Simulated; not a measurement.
ZnCdS2: GW calculation

System: ZnCdS2 (P3m1, 4 atoms in the cell).
Method: G0W0 on PBE, plane waves, PAW, no spin polarisation.

The structure was built on a prototype by a generator; it need not be a known phase. The geometry comes from this level: r2SCAN. Figures and captions count atoms from 1; the log counts them from 0 in places.

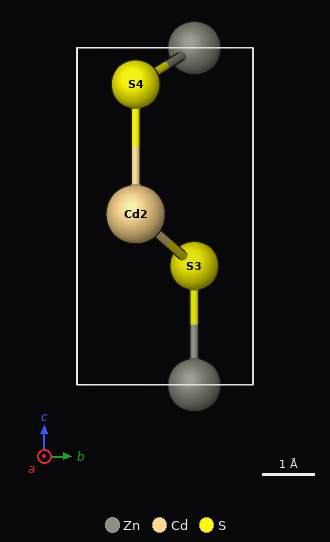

Figure 1. The input geometry (ball-and-stick view of the cell of the calculation, along the a axis; atoms are numbered from 1 in the order of the input). Near neighbours in the crystal (not all of them lie inside the picture): Zn has 4 S at 2.33 to 2.40 Å; Cd has 4 S at 2.50 to 2.53 Å; S has 3 Cd at 2.50 Å and 1 Zn at 2.33 Å; S has 1 Cd at 2.53 Å and 3 Zn at 2.40 Å.

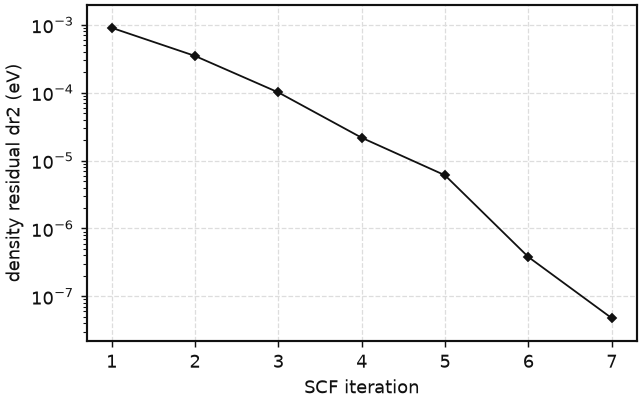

Figure 2. Convergence of the self-consistent field: density residual dr2 against the SCF iteration. The residual falls at every step.

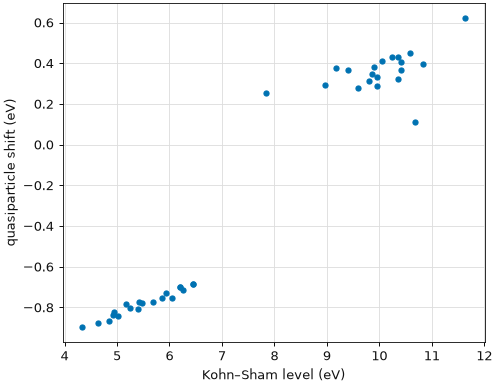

Figure 3. Quasiparticle corrections (linearised) against the Kohn–Sham levels, for the bands and k-points computed. On this mesh the gap goes from 1.39 to 2.32 eV.

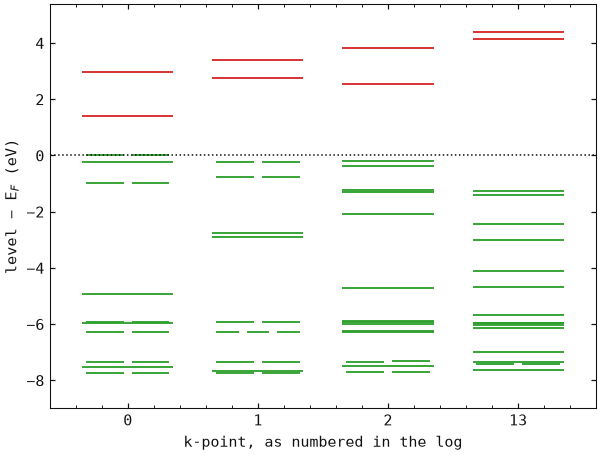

Figure 4. Kohn–Sham levels near the Fermi level (dotted) at the few k-points that the log prints; levels within 0.02 eV of each other stand side by side. Among these points the highest filled and lowest empty levels are 1.39 eV apart, which is the gap on the mesh.

These pictures come from the run below.

## Input
```yaml
crystal:
  lattice:
    - [3.9653043047, 0.0, 0.0]
    - [-1.9826521524, 3.4340542616, 0.0]
    - [0.0, 0.0, 6.5750963323]
  atoms:
    - { symbol: Zn, position: [0.3333333333, 0.6666666667, -0.0007104834] }
    - { symbol: Cd, position: [0.6666666667, 0.3333333333, 0.506132856] }
    - { symbol: S, position: [0.3333333333, 0.6666666667, 0.3530903318] }
    - { symbol: S, position: [0.6666666667, 0.3333333333, 0.8914872955] }
kpoints:
  mp_grid: { grid: [6, 6, 2] }
hamiltonian:
  xc: pbe
scf:
  occupations: { method: fixed }
gw:
  n_empty_bands: 267
  ecut_chi: 120
  qp_bands: [v2, c2]
  qp_kpoints: band_edges
  screening: { model: contour_deformation }
```

Run as:
```bash
dft run input.yaml --threads 2 --pin off --max-ram 2211MiB --backend cpu --events-out ev --progress --plain --runs-dir out
```

## Output
```
Engine: dft, x86_64-unknown-linux-gnu
Pseudopotentials: kind: paw
Pseudopotential: Zn, paw, valence charge 12, recommended cutoff 420 eV (normal), Zn.paw
Pseudopotential: Cd, paw, valence charge 20, recommended cutoff 420 eV (normal), Cd.paw
Pseudopotential: S, paw, valence charge 6, recommended cutoff 420 eV (normal), S.paw
Functional definition: PBE
  parameter kappa = 0.804
  parameter beta = 0.06672455060314922
  exchange = pbe_x(kappa = kappa, mu = beta*pi^2/3)
  correlation = pbe_c(beta = beta)
Crystal: 4 atoms, lattice volume = 89.534 Å³
Basis set: ecut = 420 eV, 1761 PW (Γ)
Bands: 27, of which v1, the nominal top of the filled ones, is band 22 counted from 1 (21 counted from 0)
Symmetry: 6 space group operations
Space group: P3m1 (ITA 156), of the structure as read, at distance tolerance 4.5e-5 Å
k-points: 14 of 72 (time reversal used)
Non-local potential: Zn, projectors of the file, l = 0: 2, l = 1: 2, l = 2: 3, l = 3: 1
Non-local potential: Cd, projectors of the file, l = 0: 3, l = 1: 2, l = 2: 2, l = 3: 1
Non-local potential: S, projectors of the file, l = 0: 2, l = 1: 2, l = 2: 2
PAW form: soft (Blöchl's): semilocal exchange-correlation on the pseudo side does not see the compensation charge
PAW one-centre angular grid: Zn, 590 points (default); XC on 64 Gauss nodes
PAW one-centre angular grid: Cd, 590 points (default); XC on 64 Gauss nodes
PAW one-centre angular grid: S, 110 points (default); XC on 64 Gauss nodes
Initial density: superposition of atomic densities (neutral atoms: chi_scale 0, normalization atom), corrected by the library's trained network
Initial wavefunctions: pseudopotential atomic-orbital guess
Functional: x = pbe(κ = 0.804, μ = 0.2195149727645171), c = pbe(β = 0.06672455060314922)
SCF iter   1: F=—  HF=-13380.417585 eV  |F-HF|=—  |Δ(HF+E_count)|=         —  Δρ=6.61e-4  dr2=9.04e-4  ethr=1.77e-3  ⟨swp⟩=4.9  Hψ=1368  notcnv=0  defer=40
preconditioner: auto → Resta (q_TF=auto, 2.424 Å⁻¹)  ε∞=5.5  [insulator: Δε(μ)=1.373 eV  Ē_g=11.112 eV  n_scr=22 (ndim 8)  ℏωp=23.5 eV  f_vac=0.080  ε∞_Penn≈5.5]
SCF iter   2: F=—  HF=-13380.418718 eV  |F-HF|=—  |Δ(HF+E_count)|=   1.13e-3  Δρ=4.40e-4  dr2=3.48e-4  ethr=2.05e-6  ⟨swp⟩=2.0  Hψ=781  notcnv=0  defer=42
SCF iter   3: F=—  HF=-13380.418764 eV  |F-HF|=—  |Δ(HF+E_count)|=   4.58e-5  Δρ=3.17e-4  dr2=1.01e-4  ethr=7.90e-7  ⟨swp⟩=2.0  Hψ=544  notcnv=0  defer=41
SCF iter   4: F=—  HF=-13380.418734 eV  |F-HF|=—  |Δ(HF+E_count)|=   3.04e-5  Δρ=1.24e-4  dr2=2.17e-5  ethr=2.29e-7  ⟨swp⟩=2.0  Hψ=517  notcnv=0  defer=27
SCF iter   5: F=—  HF=-13380.418732 eV  |F-HF|=—  |Δ(HF+E_count)|=   2.11e-6  Δρ=6.10e-5  dr2=6.07e-6  ethr=4.93e-8  ⟨swp⟩=2.1  Hψ=515  notcnv=0  defer=15
SCF iter   6: F=—  HF=-13380.418732 eV  |F-HF|=—  |Δ(HF+E_count)|=   7.73e-7  Δρ=1.62e-5  dr2=3.80e-7  ethr=1.38e-8  ⟨swp⟩=2.0  Hψ=555  notcnv=0  defer=15
SCF iter   7: F=-13380.418733 eV  HF=-13380.418733 eV  |F-HF|=5.46e-8  |Δ(HF+E_count)|=   3.32e-7  Δρ=7.10e-6  dr2=4.78e-8  ethr=2.27e-10  ⟨swp⟩=8.1  Hψ=1576  notcnv=0
SCF 1 converged in 7 iterations: F = -13380.418733 eV  dr2 = 4.78e-8
  greatest PAW one-centre occupation: 1.000 electrons in one spin orbital (limit 2), on the Cd atom at site 1 (counted from 0), in its partial waves of l = 0
NSCF: frozen V_eff on 14 k-points
G₀W₀ screening: q 1/14
G₀W₀ screening: q 2/14 (q-point 11)
G₀W₀ screening: q 3/14 (q-point 12)
G₀W₀ screening: q 4/14 (q-point 3)
G₀W₀ screening: q 5/14 (q-point 4)
G₀W₀ screening: q 6/14 (q-point 5)
G₀W₀ screening: q 7/14 (q-point 6)
G₀W₀ screening: q 8/14 (q-point 9)
G₀W₀ screening: q 9/14 (q-point 10)
G₀W₀ screening: q 10/14 (q-point 7)
G₀W₀ screening: q 11/14 (q-point 8)
G₀W₀ screening: q 12/14 (q-point 13)
G₀W₀ screening: q 13/14 (q-point 14)
G₀W₀ screening: q 14/14 (q-point 2)
G₀W₀ self-energy: k 1/10
G₀W₀ self-energy: k 2/10
G₀W₀ self-energy: k 3/10
G₀W₀ self-energy: k 4/10
G₀W₀ self-energy: k 5/10
G₀W₀ self-energy: k 6/10
G₀W₀ self-energy: k 7/10
G₀W₀ self-energy: k 8/10
G₀W₀ self-energy: k 9/10
G₀W₀ self-energy: k 10/10
SCF converged after 7 iterations
Free energy (F): -13380.418733 eV
Harris-Foulkes:  -13380.418733 eV  (|F-HF|=5.46e-8)
Internal energy: -13380.418733 eV  (E = F + TS)
E sigma→0 (E₀):  -13380.418733 eV
Fermi energy:    6.438680 eV
--- Per-component energies (eV) ---
  E_band       = -505.105547
  E_kinetic    = 849.856673
  E_local      = -6157.625578  (includes V_loc(G=0)·N_el)
  E_nonlocal   = 705.399929
  E_hartree    = 2747.095624
  E_xc         = -508.004130
  E_vxc        = -448.295289  (∫ρ·V_xc dr)
  E_paw        = -7112.887415  (= ΣΔE_a)
  E_vpaw       = -948.639204  (= ΣTr[D̂ρ^β])
  E_aug_tail   = -0.000355  (compensation charges beyond the density's cutoff)
  E_ewald      = -3904.253481
  E_smearing   = -0.000000  (= −TS)
  E_closure    = 0.000000  (closes the sum)
  Σ components = -13380.418733   (vs F -13380.418733, Δ=0.00e0)
--- Band table (eV; the first three rows and the last of 14) ---
  k-point 0: bands = ["-94.9356", "-56.0118", "-56.0118", "-56.0023", "-6.3535", "-5.6401", "-1.3072", "-1.3072", "-1.0783", "-0.8931", "-0.8931", "0.1608", "0.1608", "0.4811", "0.5129", "0.5129", "1.5001", "5.4660", "5.4660", "6.1927", "6.4387", "6.4387", "7.8324", "9.4108", "12.6684", "12.6684", "12.7953"]
  k-point 1: bands = ["-94.9356", "-56.0118", "-56.0118", "-56.0023", "-6.1630", "-5.8534", "-1.3078", "-1.3078", "-1.2405", "-0.8959", "-0.8959", "0.1618", "0.1623", "0.1623", "0.5122", "0.5122", "3.5356", "3.6920", "5.6747", "5.6747", "6.1944", "6.1944", "9.1798", "9.8521", "11.9157", "12.8328", "12.8328"]
  k-point 2: bands = ["-94.9356", "-56.0120", "-56.0119", "-56.0023", "-6.2153", "-5.5819", "-1.2587", "-1.2513", "-1.0430", "-0.9017", "-0.8877", "0.1747", "0.2018", "0.4522", "0.5148", "0.5418", "1.7157", "4.3559", "5.1323", "5.2081", "6.0513", "6.2495", "8.9648", "10.2441", "12.0941", "13.1126", "13.1192"]
  k-point 13: bands = ["-94.9355", "-56.0125", "-56.0124", "-56.0022", "-5.5273", "-5.5106", "-1.2031", "-0.9911", "-0.9879", "-0.9082", "-0.5423", "0.2865", "0.4007", "0.4628", "0.4938", "0.7566", "1.7579", "2.3290", "3.4327", "3.9903", "5.0275", "5.1717", "10.5833", "10.8270", "12.1308", "12.7574", "12.8336"]
--- G₀W₀: contour deformation, 7 samples at zero and on the imaginary axis and 1 off it, 72 q-points, 267 empty bands' worth ---
  eigenvalues of the whole cell's RPA ε∞ on this k-mesh (on a slab, of 1 + 4πα/V) = 6.4836, 6.4836, 6.5791; static W/v taken at q = 0 is 0.153005
  bands read: the sum over 289 bands ends inside a degenerate multiplet in 1 slot, whose members it reads at an even weight; the widest, k=0: bands 289 to 290 (counted from 1) at 1/2 each
  gw.qp_kpoints: band_edges: 10 of 14 stored k-points solved, in 1 pass; an edge of the gap read off the rows below is read off those points alone
    valence top: of the k-points left out ik 8 came nearest to being solved in a further pass, in band 22 (counted from 1, as in the quasiparticle table): it holds the edge there only if its correction is more favourable than any solved in that band by at least 0.694 eV; those differ by 0.176 eV
    conduction bottom: of the k-points left out ik 8 came nearest to being solved in a further pass, in band 23 (counted from 1, as in the quasiparticle table): it holds the edge there only if its correction is more favourable than any solved in that band by at least 2.025 eV; those differ by 0.337 eV
    ik  band        ε_KS         Σx   Σc(E_QP)       V_xc       Z   E_QP_lin       E_QP  E_QP is
     0    21      6.4387   -21.3958     2.2669   -18.4540  0.7549     5.7523     5.7637  root
     0    22      6.4387   -21.3958     2.2669   -18.4540  0.7549     5.7523     5.7637  root
     0    23      7.8324    -8.9888    -3.7142   -12.9569  0.7918     8.0875     8.0864  root
     0    24      9.4108    -8.4975    -4.0022   -12.8617  0.7891     9.7753     9.7727  root
     1    21      6.1944   -20.5749     2.2952   -17.5926  0.7537     5.4951     5.5074  root
     1    22      6.1944   -20.5749     2.2952   -17.5926  0.7537     5.4951     5.5074  root
     1    23      9.1798    -8.6449    -4.0039   -13.0250  0.7842     9.5588     9.5559  root
     1    24      9.8521    -9.0169    -4.0452   -13.4093  0.7830    10.2017    10.1993  root
     2    21      6.0513   -21.5642     2.4473   -18.3787  0.7528     5.2984     5.3131  root
     2    22      6.2495   -21.2266     2.3349   -18.1924  0.7537     5.5376     5.5503  root
     2    23      8.9648    -9.8040    -3.7057   -13.7996  0.7809     9.2565     9.2548  root
     2    24     10.2441    -8.7429    -4.1801   -13.3489  0.7798    10.6741    10.6700  root
     3    21      5.4196   -19.7324     2.4600   -16.5174  0.7490     4.6473     4.6646  root
     3    22      5.9407   -20.3386     2.3713   -17.2517  0.7521     5.2111     5.2251  root
     3    23     10.0521    -8.8175    -4.1663   -13.3889  0.7764    10.4609    10.4571  root
     3    24     10.3624    -9.4441    -4.2088   -14.0772  0.7726    10.7910    10.7868  root
     4    21      5.4051   -20.5960     2.5480   -17.2574  0.7495     4.5958     4.6145  root
     4    22      5.8664   -20.7835     2.4547   -17.5887  0.7510     5.1109     5.1262  root
     4    23      9.9003    -8.6772    -4.0766   -13.1300  0.7797    10.2797    10.2766  root
     4    24     10.4139    -8.2183    -4.1097   -12.6934  0.7851    10.7822    10.7793  root
     5    21      4.9241   -19.7131     2.6576   -16.2391  0.7440     4.0858     4.1077  root
     5    22      5.4675   -19.8525     2.5127   -16.5769  0.7482     4.6872     4.7046  root
     5    23      9.8108    -8.0768    -3.9733   -12.3629  0.7864    10.1257    10.1236  root
     5    24     10.3636    -8.0476    -4.0570   -12.4261  0.7859    10.6873    10.6851  root
     6    21      4.8401   -20.0310     2.7019   -16.4868  0.7453     3.9742     3.9978  root
     6    22      5.6785   -20.5243     2.5025   -17.2647  0.7496     4.9050     4.9214  root
     6    23      9.9590    -8.0999    -3.9736   -12.4041  0.7857    10.2919    10.2896  root
     6    24     10.4100    -8.5396    -4.1646   -13.1059  0.7830    10.8153    10.8117  root
     7    21      4.9419   -19.6607     2.6320   -16.2289  0.7434     4.1219     4.1421  root
     7    22      5.2441   -19.5906     2.5754   -16.2323  0.7461     4.4420     4.4612  root
     7    23      9.5991    -7.8896    -3.9048   -12.0692  0.7901     9.8754     9.8739  root
     7    24      9.9537    -8.0013    -3.9226   -12.2101  0.7913    10.2414    10.2398  root
    12    21      4.3267   -19.7525     2.8592   -16.0262  0.7401     3.4327     3.4595  root
    12    22      4.6404   -19.9219     2.8658   -16.2055  0.7396     3.7631     3.7897  root
    12    23     10.6875    -6.3955    -3.7348   -10.2410  0.7956    10.7984    10.7981  root
    12    24     11.6391    -9.7222    -4.7181   -15.0499  0.7576    12.2599    12.2487  root
    13    21      5.0275   -20.4848     2.7058   -16.9568  0.7456     4.1842     4.2055  root
    13    22      5.1717   -19.4871     2.5314   -16.1886  0.7450     4.3868     4.4046  root
    13    23     10.5833    -8.7882    -4.3043   -13.5399  0.7799    11.0355    11.0307  root
    13    24     10.8270    -8.0102    -4.2204   -12.6210  0.7821    11.2210    11.2174  root
```

## Key numbers

| quantity | value |
| --- | --- |
| outcome | converged |
| space group (tolerance 0.01 Å) | P3m1 (156) |
| electrons treated | 44 |
| free energy | −13380.4187 eV |
| Fermi energy | 6.439 eV |
| gap on the k-point mesh | 1.39 eV |
| quasiparticle gap on the mesh | 2.32 eV |
| hardware | 2 threads of Intel Xeon (Granite Rapids), 64 GiB of memory available, shared host |
| wall time | 1.9 min (CPU time 3.7 min) |
| peak memory | 0.91 GiB |

The GW levels are not extrapolated in basis or mesh.
